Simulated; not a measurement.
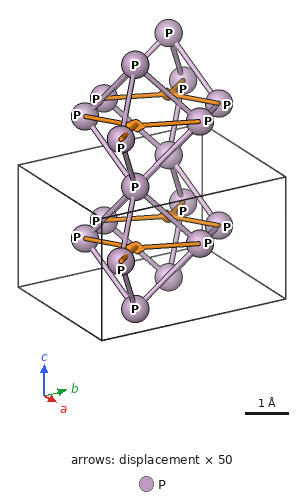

A relaxation of solid P (a generated structure, set up in P6/mmm) (coarse preliminary run). The starting structure is drawn; orange arrows show the displacements (the part carried along by the change of the cell is left out), magnified 50 times.

A ball-and-stick model of the cell of the calculation, repeated 1 × 1 × 2 with one cell outlined, seen slightly off an axis.

These are results of DFT PBE, scalar-relativistic, plane waves, PAW, not measurements. Settings: plane-wave cutoff 420 eV; k-point mesh 3 × 3 × 6; occupations gaussian; smearing width 0.1 eV; no spin polarisation; cell and atoms relaxed; force threshold 0.04 eV/Å; at most 70 steps.

Question: What did the optimiser do to the structure, and how much energy did it gain?

Answer: The largest moves relative to the cell, 0.038 Å, are those of P atoms. Cell: a = b 6.400 → 6.731 Å (+5.2 %), c 2.917 → 3.787 Å (+29.8 %). Volume +43.6 %. Some distances before and after: P–P 2.917 → 3.787 Å, P–P 2.157 → 2.500 Å, P–P 2.106 → 2.253 Å. Bond angles that change, for instance: P–P–P 85.1° → 98.5°, P–P–P 79.3° → 68.9°, P–P–P 136.8° → 141.9°. The space group stays P6/mmm (No. 191). The energy falls by 651 meV per atom in 15 accepted moves (19 points after the start). The largest force component goes from 1.5 to 0.0018 eV/Å. Pressure: 44.16 GPa at the start and 0.00 GPa at the end. The line search rejected the trial steps at points 10, 13 of the run, counted from 0. At 2 points the geometry stayed and the basis and grid were re-selected for the new cell (energy shift of 27.2 meV per atom at most each time). The run took 60 s on 1 thread of Arm Neoverse V1, with other jobs on the host, peak memory 0.36 GiB.
